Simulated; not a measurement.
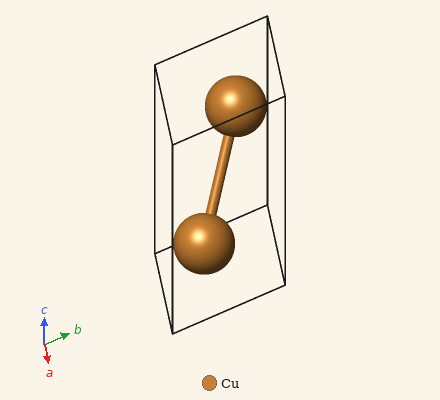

The structure; the drawing may span several cells.

Given this structure, coordinates from a relaxation at fixed volume with the program, DFT r2SCAN, scalar-relativistic, plane waves, PAW; the starting structure was generated, so it need not be a known form of this composition, written in its standard cell:

```
Cu
1.0
     2.56896    0.00000    0.00000
    -1.28448    2.22478    0.00000
     0.00000    0.00000    4.18892
Cu
2
Direct
  0.33333 0.66667 0.75000
  0.66667 0.33333 0.25000
```

Predict the [211] zone-axis pattern (200 kV, kinematic, B = 0.3 Å²).

Answer. The spots form a centred rectangular net with both shortest vectors at d = 1.96 Å, 80.2° apart. They are 0 1 -1 and -1 1 1. The pattern has symmetry 2mm. A glide plane extinguishes reflections such as 1 1 -3, 2 -1 -3; reflections such as 0 3 -3 are allowed by the space group but vanish because the atoms sit on special positions.

Strongest reflections with d > 0.80 Å, one of each family (|F|² from tabulated Gaussian fits of the electron scattering factors, times a small damping for the curvature of the Ewald sphere):

```json
{"hkl": "1 -1 -1", "d (Å)": "1.965", "I (strongest = 100)": "100"}
{"hkl": "1 -2 0", "d (Å)": "1.284", "I (strongest = 100)": "61"}
{"hkl": "1 0 -2", "d (Å)": "1.525", "I (strongest = 100)": "22"}
{"hkl": "2 -3 -1", "d (Å)": "0.824", "I (strongest = 100)": "14"}
{"hkl": "2 -2 -2", "d (Å)": "0.982", "I (strongest = 100)": "8"}
```

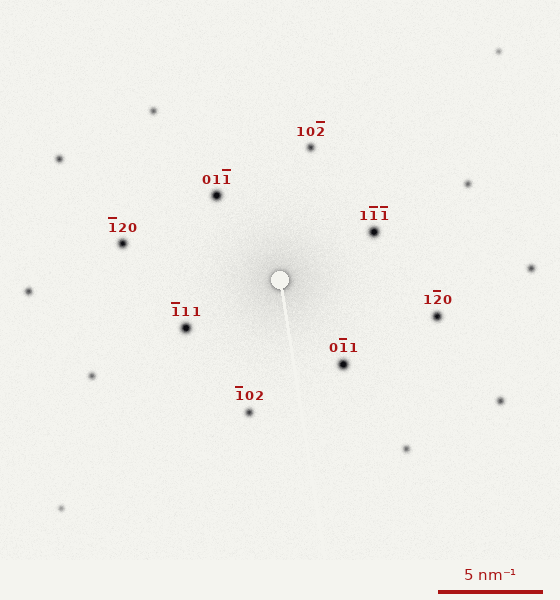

Calculated pattern, seen from the source side with [211] pointing towards the source.

Time and hardware: the r2SCAN fixed-volume relaxation behind this (2 atoms in its input) took 28 s on 2 threads (processor not recorded). The program was a development build.
